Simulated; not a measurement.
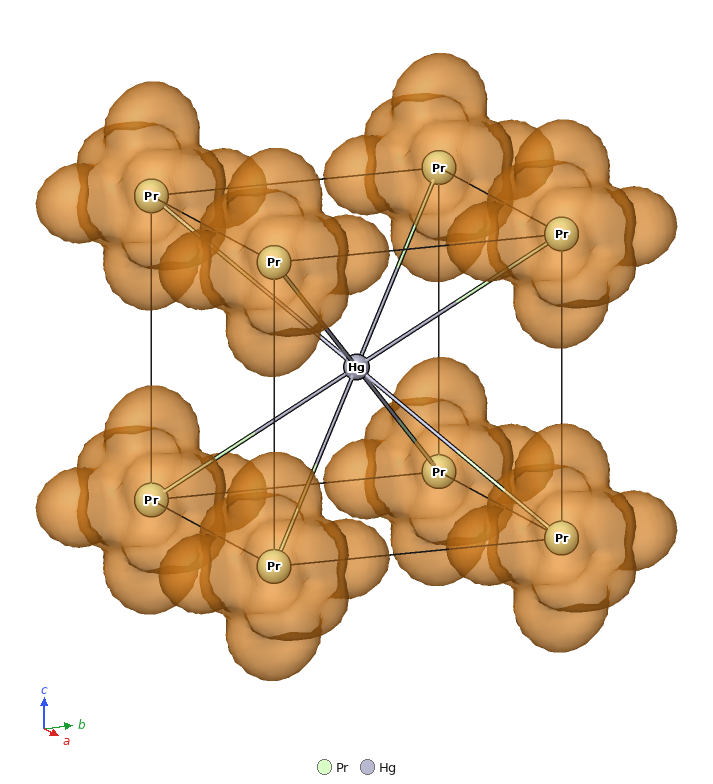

Figure. PrHg. Isosurfaces of the spin density (up minus down) at +0.05 (orange) and −0.05 e/Å³ (purple), seen slightly off an axis. Sticks mark near contacts.

Space group Pm-3m; started from the CsCl prototype; the SCF solution may not be the lowest one; Hubbard U of 6 eV on Pr f only; spin-polarised.

The calculation used DFT PBE+U, scalar-relativistic, plane waves, PAW.

```
Pr Hg
1.0
     3.87219    0.00000    0.00000
     0.00000    3.87219    0.00000
     0.00000    0.00000    3.87219
Pr Hg
1 1
Direct
  0.00000 0.00000 0.00000
  0.50000 0.50000 0.50000
```

Question: Where is the spin, and how is it ordered?

Answer: The spin density sits on Pr: +2.3 μB in one cell of 2 atoms, with smaller moments on other sites: Hg (up to +0.05 μB): parallel moments, as they must be, since the calculation's own cell holds one magnetic site. The cell of the calculation (2 atoms) carries 2.7 μB of net spin moment. Only one sign reaches the isovalue.

Run time: the run behind this (2 atoms in its input, 2 SCF iterations) took 23 s on 2 threads of Intel Xeon 6975P-C (Granite Rapids), with a peak memory of 1.2 GiB. The host was shared with other jobs. The program was a development build.
